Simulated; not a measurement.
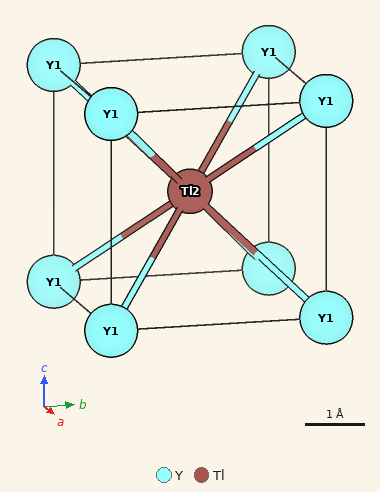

Fig. 1: The structure (ball-and-stick view of the cell of the calculation, seen slightly off an axis; atoms are numbered from 1 in the order of the input).

# Run report: YTl, phonon calculation (part 1 of 2)

System: YTl (2 atoms in the cell).
Method: DFT PBE, scalar-relativistic, plane waves, PAW, no spin polarisation.

It belongs to a series of runs on one base structure; here: electron-phonon coupling, resistivity and closed forms of Tc. Figures and captions count atoms from 1; the log counts them from 0 in places.

Log
```
Engine: dft, aarch64-unknown-linux-gnu
Pseudopotentials: kind: paw
Pseudopotential: Y, paw, valence charge 11, recommended cutoff 420 eV (normal), Y.paw
Pseudopotential: Tl, paw, valence charge 13, recommended cutoff 420 eV (normal), Tl.paw
Functional definition: PBE
  parameter kappa = 0.804
  parameter beta = 0.06672455060314922
  exchange = pbe_x(kappa = kappa, mu = beta*pi^2/3)
  correlation = pbe_c(beta = beta)
Crystal: 16 atoms, lattice volume = 441.067 Å³
Basis set: ecut = 420 eV, 8601 PW (Γ), exchange–correlation on 108×108×108 points (8 copies of the dense FFT grid, shifted against one another)
Bands: 128, of which v1, the nominal top of the filled ones, is band 96 counted from 1 (95 counted from 0)
Symmetry: 384 space group operations
k-points: 10 of 125
Non-local potential: Y, projectors of the file, l = 0: 3, l = 1: 2, l = 2: 2, l = 3: 1
Non-local potential: Tl, projectors of the file, l = 0: 2, l = 1: 2, l = 2: 2, l = 3: 1
PAW form: soft (Blöchl's): semilocal exchange-correlation on the pseudo side does not see the compensation charge
PAW one-centre angular grid: Y, 590 points (default); XC on 64 Gauss nodes
PAW one-centre angular grid: Tl, 590 points (default); XC on 64 Gauss nodes
Initial density: handed on by an earlier stage of this run
Initial wavefunctions: those handed on with the density
Functional: x = pbe(κ = 0.804, μ = 0.2195149727645171), c = pbe(β = 0.06672455060314922)
SCF iter   1: F=—  HF=-122348.613403 eV  |F-HF|=—  |Δ(HF+E_count)|=         —  Δρ=2.79e-8  dr2=2.22e-12  ethr=1.00e-12  ⟨swp⟩=3.0  Hψ=3235  notcnv=0
preconditioner: auto → Kerker (q_TF=auto, 2.375 Å⁻¹)  [metal: Δε(μ)=0.042 eV  Ē_g=14.402 eV  σ=0.200 eV  W_gap=0.17  n_scr=92 (ndim 8)  ℏωp=23.5 eV  f_vac=0.000  D(μ)=12.25/eV (n_scr^D=80)]
SCF iter   2: F=-122348.613403 eV  HF=-122348.613403 eV  |F-HF|=2.91e-11  |Δ(HF+E_count)|=  2.91e-11  S|Δr|=    0.00e0  Δρ=1.61e-8  dr2=6.83e-13  ethr=1.00e-12  ⟨swp⟩=3.7  Hψ=2542  notcnv=0
SCF 1 converged in 2 iterations: F = -122348.613403 eV  dr2 = 6.83e-13
  greatest PAW one-centre occupation: 0.993 electrons in one spin orbital (limit 2), on the Y atom at site 14 (counted from 0), in its partial waves of l = 0
Crystal: 2 atoms, lattice volume = 55.133 Å³
Basis set: ecut = 420 eV, 1045 PW (Γ), exchange–correlation on 54×54×54 points (8 copies of the dense FFT grid, shifted against one another)
Bands: 16, of which v1, the nominal top of the filled ones, is band 12 counted from 1 (11 counted from 0)
Symmetry: 48 space group operations
k-points: 56 of 1000
Initial density: read from a saved state, or passed on in memory by an earlier SCF of this step, an earlier step, the calling program or the single point that the run made first
Initial wavefunctions: pseudopotential atomic-orbital guess
iter 1 solved again at ethr=1.51e-7 eV; its pass at ethr=3.10e-3 eV (dr2=3.62e-5 eV) is discarded
SCF iter   1: F=—  HF=-15293.576678 eV  |F-HF|=—  |Δ(HF+E_count)|=         —  Δρ=4.51e-7  dr2=7.13e-11  ethr=1.51e-7  ⟨swp⟩=3.0  Hψ=6687  notcnv=0
eigensolver tolerance schedule: the retry pair's looser diagonalisation over-reported the residual by 506841.01 of it (diagonalisation noise at an unbounded share of the residual, at the tolerance the schedule requests for it); recorded, not acted on — ethr = c·dr2/N_el stays at c = 1.0e-1
preconditioner: auto → Kerker (q_TF=auto, 2.375 Å⁻¹)  [metal: Δε(μ)=0.042 eV  Ē_g=14.405 eV  σ=0.200 eV  W_gap=0.17  n_scr=18 (ndim 8)  ℏωp=23.5 eV  f_vac=0.000  D(μ)=1.53/eV (n_scr^D=6)]
SCF iter   2: F=-15293.576675 eV  HF=-15293.576675 eV  |F-HF|=1.82e-12  |Δ(HF+E_count)|=   2.79e-6  S|Δr|=    0.00e0  Δρ=2.16e-7  dr2=1.57e-11  ethr=1.00e-12  ⟨swp⟩=5.1  Hψ=3137  notcnv=0
SCF 2 converged in 2 iterations: F = -15293.576675 eV  dr2 = 1.57e-11
  greatest PAW one-centre occupation: 0.993 electrons in one spin orbital (limit 2), on the Y atom at site 0 (counted from 0), in its partial waves of l = 0
phonons: the bands overlap, so this run is a metal and interpolates without the dipole-dipole term. If the crystal is really an insulator or semiconductor, its LO-TO splitting is missing
Symmetry: 8 space group operations
k-points: 18 of 125 (time reversal used)
iter 1 solved again at ethr=5.84e-9 eV; its pass at ethr=3.10e-3 eV (dr2=1.12e-5 eV) is discarded
SCF iter   1: F=—  HF=-122348.613417 eV  |F-HF|=—  |Δ(HF+E_count)|=         —  Δρ=3.26e-5  dr2=1.79e-5  ethr=5.84e-9  ⟨swp⟩=3.0  Hψ=8736  notcnv=0  defer=18
SCF iter   2: F=—  HF=-122348.613393 eV  |F-HF|=—  |Δ(HF+E_count)|=   2.46e-5  S|Δr|=    0.00e0  Δρ=1.96e-5  dr2=7.80e-6  ethr=5.84e-9  ⟨swp⟩=1.7  Hψ=2073  notcnv=0  defer=18
SCF iter   3: F=—  HF=-122348.613391 eV  |F-HF|=—  |Δ(HF+E_count)|=   1.78e-6  S|Δr|=    0.00e0  Δρ=3.17e-6  dr2=1.58e-7  ethr=4.06e-9  ⟨swp⟩=2.0  Hψ=2703  notcnv=0  defer=18
SCF iter   4: F=—  HF=-122348.613391 eV  |F-HF|=—  |Δ(HF+E_count)|=   3.52e-8  S|Δr|=    0.00e0  Δρ=9.36e-7  dr2=6.08e-9  ethr=8.22e-11  ⟨swp⟩=2.5  Hψ=3270  notcnv=0  defer=18
SCF iter   5: F=—  HF=-122348.613391 eV  |F-HF|=—  |Δ(HF+E_count)|=  2.47e-10  S|Δr|=    0.00e0  Δρ=2.96e-7  dr2=1.18e-9  ethr=3.17e-12  ⟨swp⟩=2.0  Hψ=2367  notcnv=0  defer=18
SCF iter   6: F=—  HF=-122348.613391 eV  |F-HF|=—  |Δ(HF+E_count)|=  1.02e-10  S|Δr|=    0.00e0  Δρ=8.62e-8  dr2=6.79e-11  ethr=1.00e-12  ⟨swp⟩=2.0  Hψ=2196  notcnv=0  defer=18
SCF iter   7: F=-122348.613391 eV  HF=-122348.613391 eV  |F-HF|=1.46e-11  |Δ(HF+E_count)|=  2.91e-11  S|Δr|=    0.00e0  Δρ=2.84e-8  dr2=5.27e-12  ethr=1.00e-12  ⟨swp⟩=5.3  Hψ=8096  notcnv=0
SCF 3 converged in 7 iterations: F = -122348.613391 eV  dr2 = 5.27e-12
iter 1 solved again at ethr=6.29e-8 eV; its pass at ethr=3.10e-3 eV (dr2=1.21e-4 eV) is discarded
SCF iter   1: F=—  HF=-122348.612846 eV  |F-HF|=—  |Δ(HF+E_count)|=         —  Δρ=4.07e-5  dr2=8.25e-6  ethr=6.29e-8  ⟨swp⟩=2.0  Hψ=7606  notcnv=0  defer=18
SCF iter   2: F=—  HF=-122348.613393 eV  |F-HF|=—  |Δ(HF+E_count)|=   5.46e-4  S|Δr|=    0.00e0  Δρ=2.20e-5  dr2=1.66e-6  ethr=4.30e-9  ⟨swp⟩=2.0  Hψ=2323  notcnv=0  defer=18
SCF iter   3: F=—  HF=-122348.613392 eV  |F-HF|=—  |Δ(HF+E_count)|=   2.72e-7  S|Δr|=    0.00e0  Δρ=5.76e-6  dr2=2.36e-7  ethr=8.65e-10  ⟨swp⟩=2.1  Hψ=2984  notcnv=0  defer=18
SCF iter   4: F=—  HF=-122348.613392 eV  |F-HF|=—  |Δ(HF+E_count)|=   1.93e-8  S|Δr|=    0.00e0  Δρ=1.39e-6  dr2=2.21e-8  ethr=1.23e-10  ⟨swp⟩=2.0  Hψ=2186  notcnv=0  defer=18
SCF iter   5: F=—  HF=-122348.613392 eV  |F-HF|=—  |Δ(HF+E_count)|=   3.17e-9  S|Δr|=    0.00e0  Δρ=3.10e-7  dr2=3.90e-10  ethr=1.15e-11  ⟨swp⟩=2.3  Hψ=3401  notcnv=0  defer=18
SCF iter   6: F=—  HF=-122348.613392 eV  |F-HF|=—  |Δ(HF+E_count)|=  2.91e-11  S|Δr|=    0.00e0  Δρ=7.08e-8  dr2=7.64e-11  ethr=1.00e-12  ⟨swp⟩=1.3  Hψ=2050  notcnv=0  defer=18
SCF iter   7: F=-122348.613392 eV  HF=-122348.613392 eV  |F-HF|=1.46e-11  |Δ(HF+E_count)|=  1.46e-11  S|Δr|=    0.00e0  Δρ=2.51e-8  dr2=3.91e-12  ethr=1.00e-12  ⟨swp⟩=4.3  Hψ=8291  notcnv=0
SCF 4 converged in 7 iterations: F = -122348.613392 eV  dr2 = 3.91e-12
Initial density: superposition of atomic densities (neutral atoms: chi_scale 0, normalization atom), corrected by the library's trained network
SCF iter   1: F=—  HF=-15293.578905 eV  |F-HF|=—  |Δ(HF+E_count)|=         —  Δρ=1.97e-3  dr2=5.21e-3  ethr=1.77e-3  ⟨swp⟩=5.0  Hψ=3859  notcnv=0
preconditioner: auto → Kerker (q_TF=auto, 2.375 Å⁻¹)  [metal: Δε(μ)=0.041 eV  Ē_g=14.374 eV  σ=0.200 eV  W_gap=0.17  n_scr=18 (ndim 8)  ℏωp=23.5 eV  f_vac=0.000  D(μ)=1.58/eV (n_scr^D=6)]
SCF iter   2: F=—  HF=-15293.577203 eV  |F-HF|=—  |Δ(HF+E_count)|=   1.70e-3  S|Δr|=    0.00e0  Δρ=1.11e-3  dr2=1.72e-3  ethr=2.17e-5  ⟨swp⟩=2.7  Hψ=1893  notcnv=0
SCF iter   3: F=—  HF=-15293.576678 eV  |F-HF|=—  |Δ(HF+E_count)|=   5.25e-4  S|Δr|=    0.00e0  Δρ=2.53e-4  dr2=1.92e-5  ethr=7.15e-6  ⟨swp⟩=2.0  Hψ=1507  notcnv=0
SCF iter   4: F=—  HF=-15293.576676 eV  |F-HF|=—  |Δ(HF+E_count)|=   1.95e-6  S|Δr|=    0.00e0  Δρ=9.92e-5  dr2=3.13e-6  ethr=8.00e-8  ⟨swp⟩=2.6  Hψ=1559  notcnv=0
SCF iter   5: F=—  HF=-15293.576679 eV  |F-HF|=—  |Δ(HF+E_count)|=   3.07e-6  S|Δr|=    0.00e0  Δρ=1.26e-5  dr2=9.02e-8  ethr=1.30e-8  ⟨swp⟩=2.4  Hψ=1580  notcnv=0
SCF iter   6: F=—  HF=-15293.576675 eV  |F-HF|=—  |Δ(HF+E_count)|=   3.65e-6  S|Δr|=    0.00e0  Δρ=2.85e-6  dr2=5.52e-9  ethr=3.76e-10  ⟨swp⟩=2.0  Hψ=1480  notcnv=0
SCF iter   7: F=—  HF=-15293.576675 eV  |F-HF|=—  |Δ(HF+E_count)|=  8.46e-10  S|Δr|=    0.00e0  Δρ=6.87e-7  dr2=2.09e-10  ethr=2.30e-11  ⟨swp⟩=2.1  Hψ=1344  notcnv=0
SCF iter   8: F=-15293.576675 eV  HF=-15293.576675 eV  |F-HF|=9.09e-12  |Δ(HF+E_count)|=  7.28e-12  S|Δr|=    0.00e0  Δρ=1.75e-7  dr2=2.73e-11  ethr=1.00e-12  ⟨swp⟩=2.0  Hψ=1798  notcnv=0
SCF 5 converged in 8 iterations: F = -15293.576675 eV  dr2 = 2.73e-11
NSCF: frozen V_eff on 286 k-points
SCF converged after 2 iterations
Stability not checked: this state was not tested for a lower state beside it, because cold or Methfessel-Paxton smearing, or corrected tetrahedra, fill the levels in a way that the test cannot read (fill_not_monotonic; see scf.lower_state_search)
Free energy (F): -122348.613403 eV
Harris-Foulkes:  -122348.613403 eV  (|F-HF|=2.91e-11)
Internal energy: -122348.612626 eV  (E = F + TS)
E sigma→0 (E₀):  -122348.613209 eV
Entropy (-TS):   -0.000777 eV (-0.049 meV/atom)
Fermi energy:    11.476057 eV
--- Per-component energies (eV) ---
  E_band       = -670.814928
  E_kinetic    = 5122.897489
  E_local      = -11269.595108  (includes V_loc(G=0)·N_el)
  E_nonlocal   = 2927.362047
  E_hartree    = 3955.056941
  E_xc         = -3232.062045
  E_vxc        = -2732.454671  (∫ρ·V_xc dr)
  E_paw        = -103929.226657  (= ΣΔE_a)
  E_vpaw       = -2629.138795  (= ΣTr[D̂ρ^β])
  E_aug_tail   = 0.000286  (compensation charges beyond the density's cutoff)
  E_ewald      = -15923.045578
  E_smearing   = -0.000777  (= −TS)
  E_closure    = 0.000000  (closes the sum)
  Σ components = -122348.613403   (vs F -122348.613403, Δ=0.00e0)
--- Forces (eV/Å), atoms counted from 1 ---
  atom   1  Y      0.00000000     0.00000000     0.00000000
  atom   2  Tl     0.00000000     0.00000000     0.00000000
  atom   3  Y      0.00000000     0.00000000    -0.00000000
  atom   4  Tl     0.00000000     0.00000000     0.00000000
  atom   5  Y      0.00000000    -0.00000000     0.00000000
  atom   6  Tl     0.00000000     0.00000000    -0.00000000
  atom   7  Y      0.00000000     0.00000000     0.00000000
  atom   8  Tl     0.00000000     0.00000000     0.00000000
  atom   9  Y      0.00000000    -0.00000000     0.00000000
  atom  10  Tl     0.00000000     0.00000000     0.00000000
  atom  11  Y      0.00000000    -0.00000000    -0.00000000
  atom  12  Tl     0.00000000     0.00000000     0.00000000
  atom  13  Y      0.00000000    -0.00000000    -0.00000000
  atom  14  Tl     0.00000000     0.00000000     0.00000000
  atom  15  Y      0.00000000    -0.00000000     0.00000000
  atom  16  Tl     0.00000000    -0.00000000    -0.00000000
  max |Σ_I F_I| component: 3.13e-27 eV/Å
--- Band table (eV; the first three rows and the last of 10) ---
  k-point 0: bands = ["-31.7074", "-31.6968", "-31.6968", "-31.6968", "-31.6868", "-31.6868", "-31.6868", "-31.6768", "-11.8152", "-11.8152", "-11.8152", "-11.7818", "-11.7818", "-11.7818", "-11.7818", "-11.7818", "-11.7818", "-11.7663", "-11.7663", "-11.7663", "-11.6255", "-11.6255", "-11.6255", "-11.6127", "-11.6127", "-11.6127", "-11.6127", "-11.6127", "-11.6127", "-11.5932", "-11.5932", "-11.5932", "-0.1428", "-0.1428", "-0.1428", "-0.1316", "-0.1316", "-0.0945", "-0.0945", "-0.0945", "-0.0508", "-0.0508", "-0.0508", "-0.0149", "-0.0149", "-0.0149", "-0.0149", "-0.0149", "-0.0149", "-0.0105", "-0.0105", "-0.0105", "0.0280", "0.0280", "0.0280", "0.0280", "0.0280", "0.0280", "0.0802", "0.0802", "0.0802", "0.0985", "0.0985", "0.0985", "0.1134", "0.1134", "0.1134", "0.2824", "0.2824", "0.2824", "0.2885", "0.2885", "2.6978", "4.7062", "4.7062", "4.7062", "5.2536", "5.2536", "5.2536", "7.1633", "7.4817", "7.4817", "7.4817", "9.1213", "9.1213", "9.1213", "10.0677", "10.0677", "10.0677", "10.0677", "10.0677", "10.0677", "11.3537", "11.3537", "11.3537", "11.3693", "11.3693", "11.5288", "11.5288", "11.5288", "12.1059", "12.1059", "12.1059", "12.1059", "12.1059", "12.1059", "13.7519", "13.7519", "13.7519", "13.7519", "13.7519", "13.7519", "14.4840", "14.4840", "14.4840", "14.7394", "14.7394", "14.7394", "14.8281", "14.8281", "14.8281", "15.3926", "15.3926", "15.3926", "15.5122", "15.5122", "15.5122", "15.7500"]
```

The PBE phonon run behind this took 35 s (wall time) on 8 threads of Arm Neoverse V2, with a peak memory of 2.7 GiB. Command: `dft run input.yaml --threads 8 --pin off --max-ram 15360MiB --backend cpu --events-out ev --progress --plain --runs-dir out`. The host was shared, and the program was a development build.
